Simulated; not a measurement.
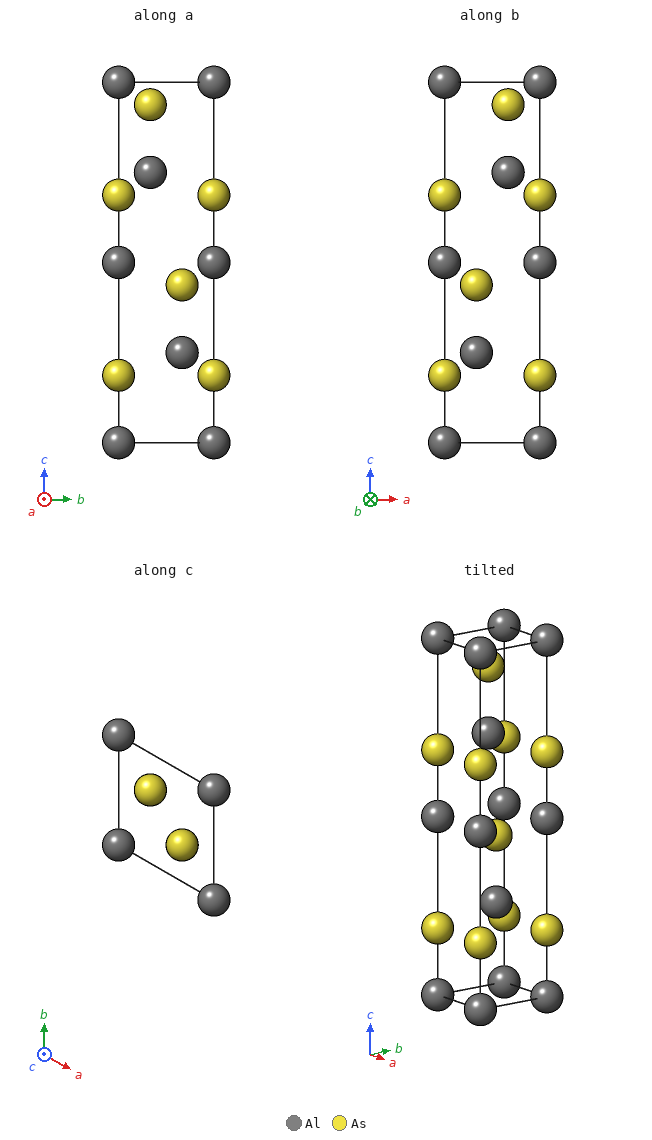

A spheres-only picture of a crystal structure, seen along the a axis, along the b axis, along the c axis and slightly off an axis. Lines trace the edges of the conventional unit cell.

Lattice parameters: a = 4.011 Å, b = 4.011 Å, c = 13.139 Å, α = 90.00°, β = 90.00°, γ = 120.00°.

### Reconstruct the structure as a table of Wyckoff sites, with free fractional coordinates to two decimals.

Space group P6_3mc (No. 186).
```csv
atom,site,x,y,z
Al,2a,0.00,0.00,0.00
Al,2b,0.3333,0.6667,0.25
As,2a,0.00,0.00,0.19
As,2b,0.3333,0.6667,0.44
```

The initial geometry was a structure type filled with these elements by a generator (whether the compound takes this form wasn't checked). Earlier steps of the study, as a rule a relaxation of our own, may have changed the cell and positions, so they can lie some per cent off the listed ones. It was run through an electronic-structure code as a DFT input.

Cost: the r2SCAN single point behind this (8 atoms in its input) took 23 s of wall time on 2 threads of AMD EPYC 7R13 (Zen 3), with a peak memory of 0.95 GiB. The host was shared, and the program was a development build.
